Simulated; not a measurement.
H₁₀CO₅: several calculations on one system

## 1. Relaxation

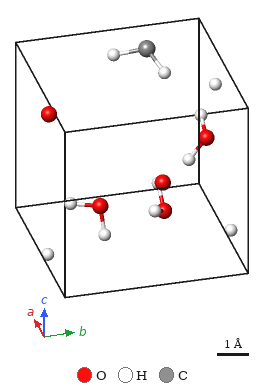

An amorphous cell of composition H10CO5, before the relaxation. The picture is a ball-and-stick view of the cell of the calculation, seen from a free direction.

The cell holds 4 H2O + 1 H2CO. The run prepares the start of a later molecular dynamics calculation, from a guessed geometry.

All numbers below come from an electronic-structure code, DFT PBE-D3(BJ), scalar-relativistic, plane waves, PAW.

Input
```yaml
crystal:
  lattice:
    - [6.173631, 0.0, 0.0]
    - [0.0, 6.173631, 0.0]
    - [0.0, 0.0, 6.173631]
  atoms:
    - { symbol: O, position: [0.3653777, 1.0101239, 0.9092351] }
    - { symbol: H, position: [0.3588907, 1.0023752, 1.0657968] }
    - { symbol: H, position: [0.5091423, 0.9577458, 0.8745663] }
    - { symbol: O, position: [0.3490877, 0.6346026, 0.2426594] }
    - { symbol: H, position: [0.3851139, 0.6119483, 0.3936646] }
    - { symbol: H, position: [0.4867398, 0.621864, 0.1684753] }
    - { symbol: O, position: [0.1707983, 0.238246, 0.4261612] }
    - { symbol: H, position: [0.0646293, 0.2340298, 0.3107314] }
    - { symbol: H, position: [0.2255198, 0.0913603, 0.4327808] }
    - { symbol: O, position: [0.7127436, 0.9632478, 0.439061] }
    - { symbol: H, position: [0.6945858, 0.9291599, 0.5911201] }
    - { symbol: H, position: [0.6366316, 0.8478099, 0.3649346] }
    - { symbol: O, position: [0.9663786, 0.7934375, 1.0544282] }
    - { symbol: C, position: [0.9670771, 0.7064863, 0.8769517] }
    - { symbol: H, position: [0.9534385, 0.7999284, 0.725138] }
    - { symbol: H, position: [0.9813884, 0.5293009, 0.8578368] }
basis:
  ecutwfc: 420.0
kpoints:
  mp_grid: { grid: [1, 1, 1] }
hamiltonian:
  xc: pbe
  dispersion: d3bj
scf:
  occupations: { method: fermi_dirac, width: 0.05 }
  lower_state_search: "off"
relax:
  f_tol: 0.3
  max_steps: 15
  adjacent_minimum: "off"
```

Launched with:
```bash
dft run input.yaml --threads 1 --pin off --max-ram 3072MiB --backend cpu --events-out ev --progress --plain --runs-dir out
```

Where does the relaxation end?

Answer. After 8 geometry steps the energy has fallen by 91.6 meV per atom. The largest force component goes from 0.93 to 0.27 eV/Å. The atom that moves furthest is O13 (1.08 Å along [−2 −1 −1]). Largest moves by element: O 1.08 Å, H 0.87 Å, C 0.52 Å. The lattice vectors keep their values. Near-neighbour distances that change, for instance: C14–H15 1.104 → 1.113 Å, O10–H11 0.969 → 0.976 Å. Bond angles that change, for instance: H2–O1–H3 104.0° → 101.3°.

Step by step:

```
step  E − E(0), meV/atom  largest force component, eV/Å
   0                0.00                         0.9295
   1              -13.70                         2.1937
   2              -17.73                         3.4793
   3              -36.08                         2.7541
   4              -54.12                         2.0170
   5              -71.51                         1.1927
   6              -82.27                         0.9496
   7              -87.50                         0.4643
   8              -91.57                         0.2672
```

Final geometry:

```xyz
16
Lattice="6.1736 0.0000 0.0000 0.0000 6.1736 0.0000 0.0000 0.0000 6.1736" Properties=species:S:1:pos:R:3 pbc="T T T"
O     2.9473    0.1100    5.4612
H     2.3124    5.8928    6.0960
H     3.7870    5.8536    5.7380
O     2.5686    4.1296    1.5231
H     1.9856    3.4440    1.9189
H     3.2406    3.6210    1.0320
O     0.8819    1.9157    2.8108
H     0.0542    1.4210    2.6301
H     1.4791    1.2477    3.1969
O     4.3861    0.0527    2.9392
H     3.8179    0.1450    3.7278
H     3.9181    5.5417    2.4162
O     5.1120    4.4709    6.0140
C     5.7917    3.9531    5.1429
H     5.8732    4.4147    4.1334
H     0.1689    3.0007    5.3110
```

The end point in the same view:

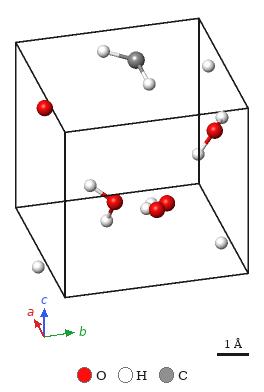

Limits of the set-up: the periodic images lie only 6.2 Å apart, so the values are limited by the cell's size.

## 2. Dynamics

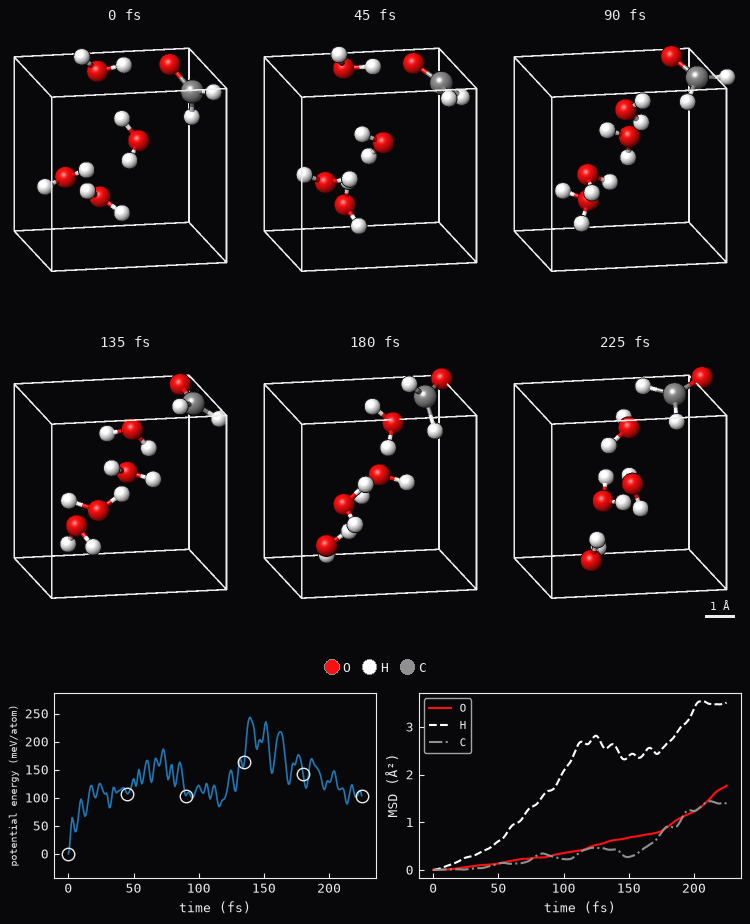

A Born-Oppenheimer molecular dynamics run of a periodic cell with 4 H2O + 1 H2CO at 0.72 g/cm³, 225 fs long. Frames and the history of the run. A ball-and-stick model of the simulation cell, seen slightly off an axis. Atoms that leave the cell re-enter on the other side.

Method: DFT PBE-D3(BJ), scalar-relativistic, plane waves, PAW. Set-up: plane-wave cutoff 420 eV; k-point mesh 1 × 1 × 1; Fermi-Dirac smearing 0.05 eV; Langevin thermostat (NVT); set temperature 1500 K; time step 0.75 fs; H given the mass 2.014 u; friction 0.02 per fs.

Question: What happens in this trajectory?

Answer: Root-mean-square distances from the starting positions over the second half, with the common drift of all atoms taken out: H 1.68 Å, O 0.96 Å, C 0.88 Å. The molecules turn and drift from their places. Over the second half the temperature averages 1590 K (spread ±187 K). The potential energy in the second half lies on average 150 meV per atom above the first frame.

Limits of the set-up: masses were changed (H 2.014 u), which shifts the vibrations; the periodic images lie only 6.2 Å apart, so the values are limited by the cell's size.

Cost: 3.7 min on 1 thread of Intel(R) Xeon(R) Platinum 8488C (Sapphire Rapids), with other jobs on the host, peak memory 0.41 GiB.

## 3. Dynamics

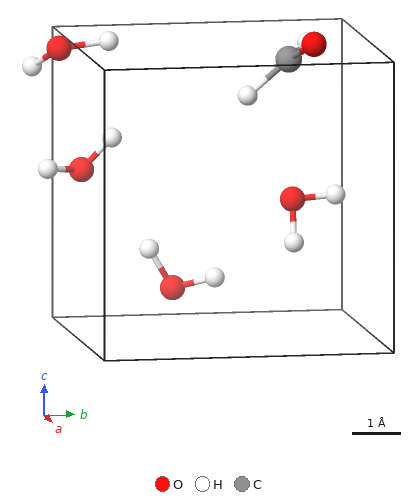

Starting frame of a dynamics run of a periodic cell with 4 H2O + 1 H2CO at 0.72 g/cm³. It starts from the last geometry of an earlier run, with fresh velocities. The picture is a ball-and-stick view of the simulation cell, seen slightly off an axis.

Method: DFT PBE-D3(BJ), scalar-relativistic, plane waves, PAW.

Input
```yaml
crystal:
  lattice:
    - [6.173631, 0.0, 0.0]
    - [0.0, 6.173631, 0.0]
    - [0.0, 0.0, 6.173631]
  atoms:
    - { symbol: O, position: [0.3025002, 0.96346831, 0.96832787] }
    - { symbol: H, position: [0.17176184, 0.89350982, 0.88848012] }
    - { symbol: H, position: [0.3096286, 1.13364187, 0.9898601] }
    - { symbol: O, position: [0.17575838, 0.3782653, 0.11512073] }
    - { symbol: H, position: [0.24632503, 0.51165072, 0.15710728] }
    - { symbol: H, position: [0.1920216, 0.29470736, 0.25328373] }
    - { symbol: O, position: [0.17632389, 0.06361023, 0.52962251] }
    - { symbol: H, position: [0.21386174, 0.16180194, 0.64293329] }
    - { symbol: H, position: [0.26333962, -0.06841091, 0.5483779] }
    - { symbol: O, position: [0.4890683, 0.7365722, 0.45675055] }
    - { symbol: H, position: [0.53389995, 0.73349346, 0.31446969] }
    - { symbol: H, position: [0.50258988, 0.88249312, 0.47041909] }
    - { symbol: O, position: [0.88763211, 0.73931193, 1.04850103] }
    - { symbol: C, position: [0.71781014, 0.68237555, 0.9732478] }
    - { symbol: H, position: [0.69992818, 0.54378391, 0.84909926] }
    - { symbol: H, position: [0.55729948, 0.77440978, 1.0063339] }
basis:
  ecutwfc: 420.0
kpoints:
  mp_grid: { grid: [1, 1, 1] }
hamiltonian:
  xc: pbe
  dispersion: d3bj
scf:
  occupations: { method: fermi_dirac, width: 0.05 }
  lower_state_search: "off"
md:
  timestep: 0.5
  n_steps: 400
  ensemble: nvt_langevin
  temperature: 1500.0
  initial_velocities: maxwell_boltzmann
  seed: 664681
  friction: 0.05
  masses: [{ species: H, mass: 2.014 }]
```

Command:
```bash
dft run input.yaml --threads 1 --pin off --max-ram 3072MiB --backend cpu --events-out ev --progress --plain --runs-dir out
```

Question: What does the trajectory do?

Answer: The mean temperature in the second half is 1501 K (standard deviation 258 K). The potential energy still changes at the end, so equilibrium isn't shown. The potential energy in the second half lies on average 32.3 meV per atom above the first frame. Root-mean-square distances from the starting positions over the second half, with the common drift of all atoms taken out: H 1.40 Å, O 0.77 Å, C 0.53 Å. The heavy atoms stay within a fraction of a molecule's size of their starting places, while the hydrogen atoms travel further, as molecules turn; so short a run doesn't tell a liquid from a solid.

Along the run (each row but the first and the last is the mean over the interval that it begins):

```json
{"time (fs)": "0.0", "potential energy (meV/atom)": "0.0", "T (K)": "1406"}
{"time (fs)": "20.0", "potential energy (meV/atom)": "24.6", "T (K)": "1524"}
{"time (fs)": "40.0", "potential energy (meV/atom)": "31.5", "T (K)": "1762"}
{"time (fs)": "60.0", "potential energy (meV/atom)": "34.0", "T (K)": "1570"}
{"time (fs)": "80.0", "potential energy (meV/atom)": "45.6", "T (K)": "1468"}
{"time (fs)": "100.0", "potential energy (meV/atom)": "11.5", "T (K)": "1363"}
{"time (fs)": "120.0", "potential energy (meV/atom)": "-0.2", "T (K)": "1390"}
{"time (fs)": "140.0", "potential energy (meV/atom)": "37.0", "T (K)": "1431"}
{"time (fs)": "160.0", "potential energy (meV/atom)": "59.3", "T (K)": "1430"}
{"time (fs)": "180.0", "potential energy (meV/atom)": "53.6", "T (K)": "1880"}
{"time (fs)": "200.0", "potential energy (meV/atom)": "35.2", "T (K)": "2021"}
```

The paths of the atoms:

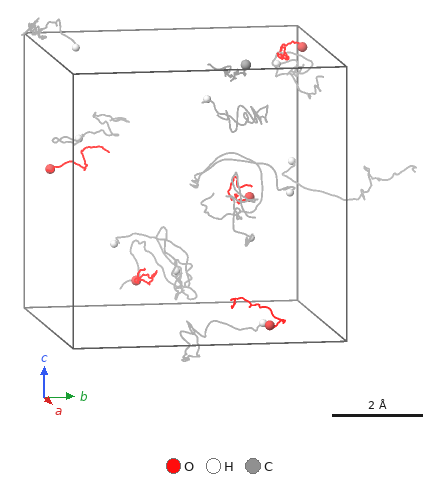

Limits of the set-up: masses were changed (H 2.014 u), which shifts the vibrations; the periodic images lie only 6.2 Å apart, so the values are limited by the cell's size.
